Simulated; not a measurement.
**Geometry relaxation, with input and output: Li**

- system: Li (Pm-3m, 1 atom in the cell)
- method: DFT PBE, scalar-relativistic, plane waves, PAW, no spin polarisation

The structure was made by a generator, so it may or may not be a known phase. Figures and captions count atoms from 1; the log counts them from 0 in places.

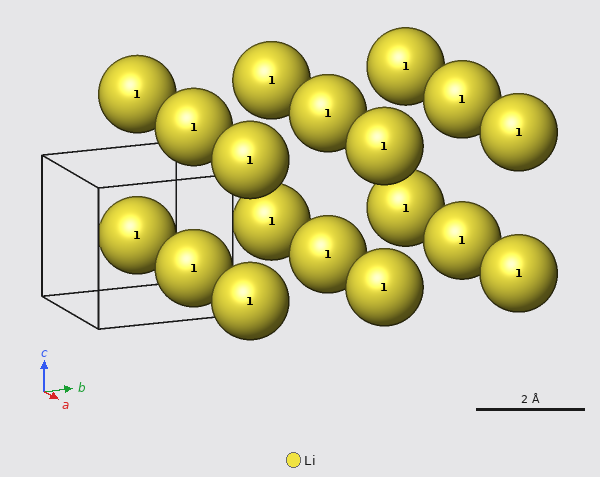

Fig. 1: The starting structure (spheres-only view of the cell of the calculation, repeated 3 × 3 × 2, seen slightly off an axis; atoms are numbered from 1 in the order of the input).

## Summary

```tsv
quantity	value
outcome	converged
space group (tolerance 0.01 Å)	Pm-3m (221)
electrons treated	3
free energy	−204.5686 eV
Fermi energy	0.941 eV
gap on the k-point mesh	none (metallic)
pressure	0.00 GPa
final volume	20.40 Å³
largest force (length of the vector) at the end	under 0.001 eV/Å
final cell	a = 2.732 Å, b = 2.732 Å, c = 2.732 Å, α = 90.00°, β = 90.00°, γ = 90.00°
hardware	1 thread of Arm Neoverse V1, 24 GiB of memory available, shared host
wall time	10 s
peak memory	0.32 GiB
```

## Input
```yaml
crystal:
  lattice:
    - [2.7146874152, 0.0, 0.0]
    - [0.0, 2.7146874152, 0.0]
    - [0.0, 0.0, 2.7146874152]
  atoms:
    - { symbol: Li, position: [0.5, 0.5, 0.5] }
basis:
  ecutwfc: 420
kpoints:
  mp_grid: { grid: [20, 20, 20] }
hamiltonian:
  xc: pbe
scf:
  occupations: { method: gaussian, width: 0.1 }
output:
  forces: true
  stress: true
  eigenvalues: true
  write_density: true
  write_potential: true
  elf: true
  volumetric_format: npy
relax:
  adjacent_minimum: "off"
  f_tol: 0.01
  max_steps: 80
  cell: { stress_tol: 0.05 }
```

Run as:
```bash
dft run input.yaml --threads 1 --pin off --max-ram 2048MiB --backend cpu --events-out ev --progress --plain --runs-dir out
```

## Output
```
Engine: dft, aarch64-unknown-linux-gnu
Pseudopotentials: kind: paw
Pseudopotential: Li, paw, valence charge 3, recommended cutoff 420 eV (normal), Li.paw
Functional definition: PBE
  parameter kappa = 0.804
  parameter beta = 0.06672455060314922
  exchange = pbe_x(kappa = kappa, mu = beta*pi^2/3)
  correlation = pbe_c(beta = beta)
Crystal: 1 atoms, lattice volume = 20.006 Å³
Basis set: ecut = 420 eV, 389 PW (Γ), exchange–correlation on 40×40×40 points (8 copies of the dense FFT grid, shifted against one another)
Bands: 6, of which v1, the nominal top of the filled ones, is band 2 counted from 1 (1 counted from 0)
Symmetry: 48 space group operations
Space group: Pm-3m (ITA 221), of the structure as read, at distance tolerance 2.7e-5 Å
k-points: 286 of 8000
Non-local potential: Li, projectors of the file, l = 0: 3, l = 1: 2, l = 2: 1
PAW form: soft (Blöchl's): semilocal exchange-correlation on the pseudo side does not see the compensation charge
PAW one-centre angular grid: Li, 110 points (default); XC on 64 Gauss nodes
Initial density: superposition of atomic densities (neutral atoms: chi_scale 0, normalization atom), corrected by the library's trained network
Initial wavefunctions: pseudopotential atomic-orbital guess
Functional: x = pbe(κ = 0.804, μ = 0.2195149727645171), c = pbe(β = 0.06672455060314922)
SCF iter   1: F=—  HF=-204.568208 eV  |F-HF|=—  |Δ(HF+E_count)|=         —  Δρ=6.72e-4  dr2=7.81e-5  ethr=1.77e-3  ⟨swp⟩=4.2  Hψ=13337  notcnv=0
preconditioner: auto → none  [metal: Δε(μ)=0.072 eV  Ē_g=10.776 eV  σ=0.100 eV  W_gap=0.35  n_scr=0 (ndim 8)  ℏωp=8.3 eV  f_vac=0.000  D(μ)=0.39/eV (n_scr^D=0)]
SCF iter   2: F=—  HF=-204.568245 eV  |F-HF|=—  |Δ(HF+E_count)|=   3.75e-5  Δρ=3.35e-4  dr2=1.94e-5  ethr=2.60e-6  ⟨swp⟩=1.4  Hψ=4109  notcnv=0
iter 3 did not close the SCF: its close was put off for the readings that it lacked (scf_convergence_deferred on its scf_iter line)
SCF iter   3: F=-204.568259 eV  HF=-204.568259 eV  |F-HF|=3.50e-8  |Δ(HF+E_count)|=   1.35e-5  Δρ=1.31e-5  dr2=2.91e-8  ethr=6.46e-7  ⟨swp⟩=1.5  Hψ=1738  notcnv=0
iter 4 did not close the SCF: its close was put off for the readings that it lacked (scf_convergence_deferred on its scf_iter line)
SCF iter   4: F=-204.568259 eV  HF=-204.568259 eV  |F-HF|=6.97e-11  |Δ(HF+E_count)|=   3.54e-8  Δρ=5.26e-7  dr2=1.66e-11  ethr=9.69e-10  ⟨swp⟩=1.5  Hψ=1747  notcnv=0
iter 5 did not close the SCF: its close was put off for the readings that it lacked (scf_convergence_deferred on its scf_iter line)
SCF iter   5: F=-204.568259 eV  HF=-204.568259 eV  |F-HF|=6.82e-13  |Δ(HF+E_count)|=  7.61e-11  Δρ=8.88e-8  dr2=4.95e-13  ethr=1.00e-12  ⟨swp⟩=2.0  Hψ=1888  notcnv=0
SCF iter   6: F=-204.568259 eV  HF=-204.568259 eV  |F-HF|=2.84e-14  |Δ(HF+E_count)|=  8.24e-13  Δρ=3.21e-9  dr2=1.30e-15  ethr=1.00e-12  ⟨swp⟩=3.4  Hψ=6013  notcnv=0
SCF 1 converged in 6 iterations: F = -204.568259 eV  dr2 = 1.30e-15
  greatest PAW one-centre occupation: 1.000 electrons in one spin orbital (limit 2), on the Li atom at site 0 (counted from 0), in its partial waves of l = 0
relax step   1: F+E_penalty+E_count = -204.56825869 eV  Δ(F+E_penalty+E_count) = +0.000e0 eV  max|allowed force component| = 0.000e0 eV/Å  Δτ_max = 0.0000 Å  P = +0.248 GPa  Ω = 20.006 Å³  (6 SCF iters, accepted)
Crystal: 1 atoms, lattice volume = 20.185 Å³
Initial density: handed on by an earlier stage of this run
Initial wavefunctions: those handed on with the density
iter 1 solved again at ethr=3.57e-8 eV; its pass at ethr=3.10e-3 eV (dr2=1.07e-6 eV) is discarded
SCF iter   1: F=—  HF=-204.568463 eV  |F-HF|=—  |Δ(HF+E_count)|=         —  Δρ=5.88e-5  dr2=1.05e-6  ethr=3.57e-8  ⟨swp⟩=2.2  Hψ=17049  notcnv=0
preconditioner: auto → none  [metal: Δε(μ)=0.075 eV  Ē_g=10.713 eV  σ=0.100 eV  W_gap=0.36  n_scr=0 (ndim 8)  ℏωp=8.3 eV  f_vac=0.000  D(μ)=0.39/eV (n_scr^D=0)]
SCF iter   2: F=—  HF=-204.568471 eV  |F-HF|=—  |Δ(HF+E_count)|=   7.30e-6  Δρ=2.88e-5  dr2=2.48e-7  ethr=3.49e-8  ⟨swp⟩=1.0  Hψ=1717  notcnv=0
SCF iter   3: F=-204.568470 eV  HF=-204.568470 eV  |F-HF|=2.03e-10  |Δ(HF+E_count)|=   3.55e-7  Δρ=1.07e-6  dr2=1.25e-10  ethr=3.33e-9  ⟨swp⟩=6.8  Hψ=8612  notcnv=0
SCF 2 converged in 3 iterations: F = -204.568470 eV  dr2 = 1.25e-10
relax step   2: F+E_penalty+E_count = -204.56847016 eV  Δ(F+E_penalty+E_count) = -2.115e-4 eV  max|allowed force component| = 0.000e0 eV/Å  Δτ_max = 0.0000 Å  P = +0.134 GPa  Ω = 20.185 Å³  energy of the carried Pulay correction = -1.110e-6 eV  (3 SCF iters, dr2 threshold 1.00e-7 eV, accepted)
Crystal: 1 atoms, lattice volume = 20.397 Å³
iter 1 solved again at ethr=4.88e-8 eV; its pass at ethr=3.10e-3 eV (dr2=1.46e-6 eV) is discarded
SCF iter   1: F=—  HF=-204.568553 eV  |F-HF|=—  |Δ(HF+E_count)|=         —  Δρ=6.80e-5  dr2=1.42e-6  ethr=4.88e-8  ⟨swp⟩=2.2  Hψ=17122  notcnv=0
preconditioner: auto → none  [metal: Δε(μ)=0.077 eV  Ē_g=10.639 eV  σ=0.100 eV  W_gap=0.37  n_scr=0 (ndim 8)  ℏωp=8.2 eV  f_vac=0.000  D(μ)=0.39/eV (n_scr^D=0)]
SCF iter   2: F=—  HF=-204.568559 eV  |F-HF|=—  |Δ(HF+E_count)|=   6.49e-6  Δρ=3.34e-5  dr2=3.38e-7  ethr=4.75e-8  ⟨swp⟩=1.0  Hψ=1717  notcnv=0
SCF iter   3: F=-204.568559 eV  HF=-204.568559 eV  |F-HF|=2.56e-10  |Δ(HF+E_count)|=   4.80e-7  Δρ=1.24e-6  dr2=1.61e-10  ethr=1.49e-9  ⟨swp⟩=4.3  Hψ=5957  notcnv=0
SCF 3 converged in 3 iterations: F = -204.568559 eV  dr2 = 1.61e-10
relax step   3: F+E_penalty+E_count = -204.56855884 eV  Δ(F+E_penalty+E_count) = -8.868e-5 eV  max|allowed force component| = 0.000e0 eV/Å  Δτ_max = 0.0000 Å  P = +0.003 GPa  Ω = 20.397 Å³  energy of the carried Pulay correction = -2.418e-6 eV  (3 SCF iters, dr2 threshold 4.47e-8 eV, accepted)
Initial wavefunctions: pseudopotential atomic-orbital guess (no wavefunctions were taken with the density)
iter 1 solved again at ethr=8.41e-10 eV; its pass at ethr=3.10e-3 eV (dr2=2.52e-8 eV) is discarded
SCF iter   1: F=—  HF=-204.568550 eV  |F-HF|=—  |Δ(HF+E_count)|=         —  Δρ=5.90e-5  dr2=1.50e-8  ethr=8.41e-10  ⟨swp⟩=3.2  Hψ=18694  notcnv=0
SCF iter   2: F=—  HF=-204.568560 eV  |F-HF|=—  |Δ(HF+E_count)|=   1.04e-5  Δρ=2.95e-5  dr2=3.67e-9  ethr=5.00e-10  ⟨swp⟩=2.0  Hψ=2153  notcnv=0
SCF iter   3: F=-204.568561 eV  HF=-204.568561 eV  |F-HF|=1.59e-10  |Δ(HF+E_count)|=   6.99e-7  Δρ=4.73e-7  dr2=5.24e-12  ethr=1.00e-12  ⟨swp⟩=3.1  Hψ=5614  notcnv=0
SCF 4 converged in 3 iterations: F = -204.568561 eV  dr2 = 5.24e-12
relax step   4: F+E_penalty+E_count = -204.56856116 eV  Δ(F+E_penalty+E_count) = -2.321e-6 eV  max|allowed force component| = 0.000e0 eV/Å  Δτ_max = 0.0000 Å  P = +0.003 GPa  Ω = 20.397 Å³  stress off target by 2.68e-3 GPa  SCF on the basis re-selected at this cell (its energy is not comparable with the rows above)  (3 SCF iters)
```

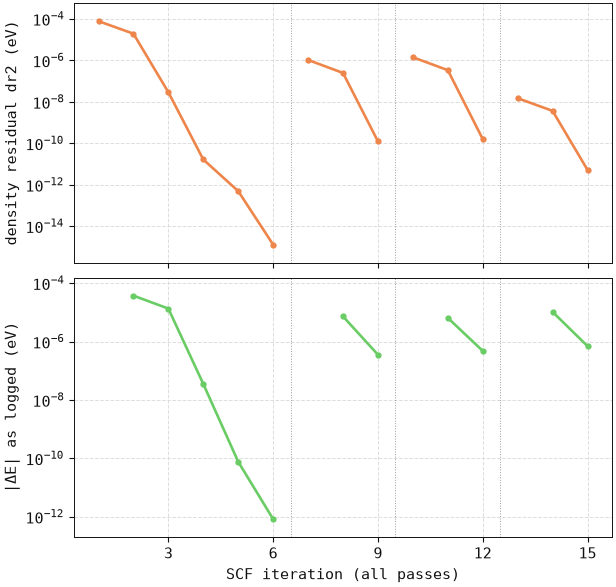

Fig. 2: Convergence of the self-consistent field: density residual dr2 and size of the energy change against the SCF iteration. The dotted lines part the SCF passes of the relaxation: geometry steps, rejected trials and re-solves on a re-selected basis. The passes take 6, 3, 3 and 3 iterations.

```
basis re-selected at this cell: Δ(F+E_penalty+E_count) = -2.321e-6 eV, ΔP = -0.000 GPa vs the last step (what re-selecting the basis moved, of the pressure what is left beyond the Pulay correction that the steps carried, after the strain that the cell walked since its last selection, with what the two solves' SCF thresholds leave and, on support functions, any second-order correction that the steps lacked; it is no measure of the basis error at this ecutwfc). This SCF's stress stands 2.68e-3 GPa from its target on what of the cell is left free (relax.cell.stress_tol is 5.00e-2 GPa) and its largest allowed force component is 0.00e0 eV/Å (relax.f_tol is 1.00e-2 eV/Å): within both
SCF converged after 3 iterations
Free energy (F): -204.568561 eV
Harris-Foulkes:  -204.568561 eV  (|F-HF|=1.59e-10)
Internal energy: -204.566588 eV  (E = F + TS)
E sigma→0 (E₀):  -204.567575 eV
Entropy (-TS):   -0.001973 eV (-1.973 meV/atom)
Fermi energy:    0.941255 eV
--- Per-component energies (eV) ---
  E_band       = -91.944301
  E_kinetic    = 21.188753
  E_local      = -134.004360  (includes V_loc(G=0)·N_el)
  E_nonlocal   = -33.244455
  E_hartree    = 39.860464
  E_xc         = -10.063389
  E_vxc        = -12.954181  (∫ρ·V_xc dr)
  E_paw        = -21.014459  (= ΣΔE_a)
  E_vpaw       = -12.650979  (= ΣTr[D̂ρ^β])
  E_aug_tail   = 0.000011  (compensation charges beyond the density's cutoff)
  E_ewald      = -67.289152
  E_smearing   = -0.001973  (= −TS)
  E_closure    = -0.000000  (closes the sum)
  Σ components = -204.568561   (vs F -204.568561, Δ=0.00e0)
--- Forces (eV/Å), atoms counted from 1 ---
  atom   1  Li     0.00000000    -0.00000000     0.00000000
  max |Σ_I F_I| component: 4.21e-30 eV/Å
--- Stress (GPa, compression-positive) ---
        0.002679      -0.000000       0.000000
       -0.000000       0.002679      -0.000000
        0.000000      -0.000000       0.002679
  P = ⅓ Tr σ = 0.0027 GPa (0.027 kbar)
--- Band table (eV; the first three rows and the last of 286) ---
  k-point 0: bands = ["-45.8045", "-2.5295", "12.9208", "12.9208", "12.9208", "15.3034"]
  k-point 1: bands = ["-45.8040", "-2.4922", "12.1309", "12.9649", "12.9649", "15.3527"]
  k-point 2: bands = ["-45.8025", "-2.3804", "10.7928", "13.0964", "13.0964", "15.5005"]
  k-point 285: bands = ["-45.7448", "7.6477", "7.6477", "7.6477", "11.0909", "11.0909"]
--- Relaxed structure (3 steps of the walk, 3 accepted, 1 SCFs on fresh bases) ---
  F+E_penalty+E_count = -204.56856116 eV   max|allowed force component| = 0.000e0 eV/Å   (the final SCF, on the basis selected at the relaxed cell)
  cell:  # Å, volume = 20.3973 Å³
    - [2.7322732545874717, 2.0382758578098244e-33, -9.62964972193618e-35]
    - [-1.6049416203226965e-35, 2.7322732545874717, 0.0]
    - [-9.62964972193618e-35, 0.0, 2.7322732545874717]
  atoms:
    - { symbol: Li, position: [0.49999999999999994, 0.49999999999999994, 0.49999999999999994] }
```

## Trajectory as extended XYZ (Å, eV, eV/Å), 4 frames, from step=1 to step=4
```
1
Lattice="2.7147 0.0000 0.0000 0.0000 2.7147 0.0000 0.0000 0.0000 2.7147" Properties=species:S:1:pos:R:3:forces:R:3 step=1 energy=-204.56826 pressure_GPa=0.25
Li    1.3573    1.3573    1.3573    0.0000   0.0000   0.0000
1
Lattice="2.7227 0.0000 0.0000 0.0000 2.7227 0.0000 0.0000 0.0000 2.7227" Properties=species:S:1:pos:R:3:forces:R:3 step=2 energy=-204.56847 pressure_GPa=0.13
Li    1.3614    1.3614    1.3614    0.0000   0.0000   0.0000
1
Lattice="2.7323 0.0000 0.0000 0.0000 2.7323 0.0000 0.0000 0.0000 2.7323" Properties=species:S:1:pos:R:3:forces:R:3 step=3 energy=-204.56856 pressure_GPa=0.00
Li    1.3661    1.3661    1.3661    0.0000   0.0000   0.0000
1
Lattice="2.7323 0.0000 0.0000 0.0000 2.7323 0.0000 0.0000 0.0000 2.7323" Properties=species:S:1:pos:R:3:forces:R:3 step=4 energy=-204.56856 pressure_GPa=0.00
Li    1.3661    1.3661    1.3661    0.0000   0.0000   0.0000
```

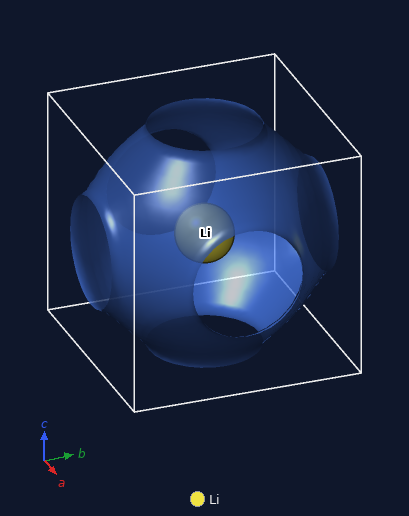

Fig. 3: Isosurface of the electron localisation function at 0.55 (blue), seen at an oblique angle. Only the valence region is drawn (cores and ρ < 0.01 e/Å³ removed). Sticks mark near contacts. The outline is the cell set on symmetry axes. Along the contacts the grid gives the following. Li–Li (2.73 Å): the ELF is about 0.40 at the midpoint, which marks metallic bonding. The fields are those of the smooth PAW valence density.

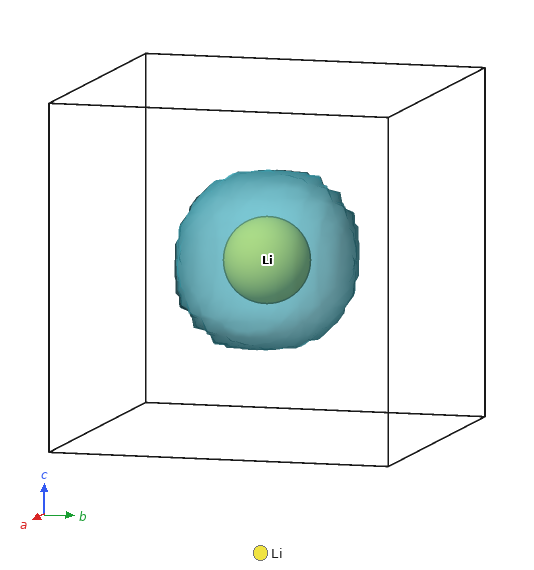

Fig. 4: Isosurface of the valence charge density (pseudo) at 0.1 e/Å³ (cyan), seen slightly off an axis. Sticks mark near contacts. The outline is the cell set on symmetry axes. At this value the density breaks into separate islands; it holds about 65 % of the electrons treated as valence (semicore included). It is pinched off along the Li–Li (2.73 Å) contacts. On the grid the lowest density along these lines, outside the cores, is 0.05 e/Å³ (Li–Li, 2.73 Å).
